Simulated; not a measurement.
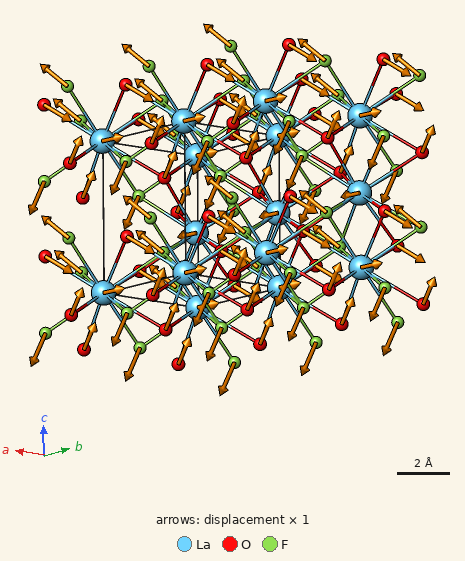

This is a relaxation of solid LaOF (built on the LiBC-194 type type). The starting structure is drawn; orange arrows show the displacements (the part carried along by the change of the cell is left out), at their true length.

The picture is a ball-and-stick view of the cell of the calculation, repeated 1 × 2 × 1 with one cell outlined, seen from a free direction.

Case: shaken.

These are results of DFT, PBEsol, plane waves, PAW, not measurements.

The input:
```yaml
crystal:
  lattice:
    - [3.9728737869, 0.0184075587, 0.0169376325]
    - [-1.97049548, 3.3349867473, -0.0209709757]
    - [0.026399262, -0.0225005679, 6.2245665843]
  atoms:
    - { symbol: La, position: [0.0101352866, 0.0047705228, 0.0008875121] }
    - { symbol: La, position: [0.0185383877, -0.0013826266, 0.4916419414] }
    - { symbol: O, position: [0.3257329592, 0.6601404836, 0.2553123722] }
    - { symbol: O, position: [0.6551522997, 0.3501759685, 0.7477605641] }
    - { symbol: F, position: [0.3522460222, 0.6862343783, 0.7439284976] }
    - { symbol: F, position: [0.6502182129, 0.3229647541, 0.2585750214] }
kpoints:
  mp_grid: { grid: [6, 6, 4] }
hamiltonian:
  xc: pbesol
scf:
  occupations: { method: fermi_dirac, width: 0.05 }
relax:
  f_tol: 0.01
  cell: {}
  max_steps: 120
```

Run as
```bash
dft run input.yaml --threads 2 --pin off --max-ram 2211MiB --backend cpu --events-out ev --progress --plain --runs-dir out
```

**Describe the change and its energy.**

The energy falls by 5.974 eV per cell of the calculation in 21 accepted moves (26 points after the start). The largest force component goes from 1.2 to 0.0022 eV/Å. Pressure: −4.91 GPa at the start and 0.00 GPa at the end. The line search rejected the trial step at point 1 of the run, counted from 0. The SCF was repeated 4 times at an unchanged geometry on a basis and grid sized afresh for the cell, which shifted the energy by 0.321 eV per cell of the calculation at most. The atom that moves furthest relative to the cell is F5 (1.54 Å roughly along [−1 −3 −1]). Largest moves by element: F 1.54 Å, O 1.38 Å, La 1.03 Å. Cell: a 3.973 → 4.060 Å (+2.2 %), b 3.874 → 4.060 Å (+4.8 %), c 6.225 → 6.949 Å (+11.6 %), α 90.6° → 90.0°, β 89.5° → 73.0°, γ 120.3° → 120.0°. Volume +12.9 %. Among the contacts that change: La1–F6 2.724 → 4.826 Å, La1–F5 2.746 → 4.825 Å, La1–F5 (another image) 2.772 → 4.825 Å, La1–F6 (another image) 2.799 → 4.826 Å. Near contacts open: La1–F5 (2.75 → 4.83 Å), La1–F5 (2.77 → 4.83 Å), La1–F6 (2.72 → 4.83 Å), La1–F6 (2.80 → 4.83 Å). Bond angles that change, for instance: La1–O3–La2 69.0° → 112.2°, La1–O4–La2 71.9° → 112.2°, La1–F6–La2 66.4° → 105.8°. The space group (tolerance 0.01 Å) goes from P1 (No. 1) to R-3m (No. 166). Cost: 4.5 min on 2 threads of Arm Neoverse V2 (shared host), peak memory 0.44 GiB.
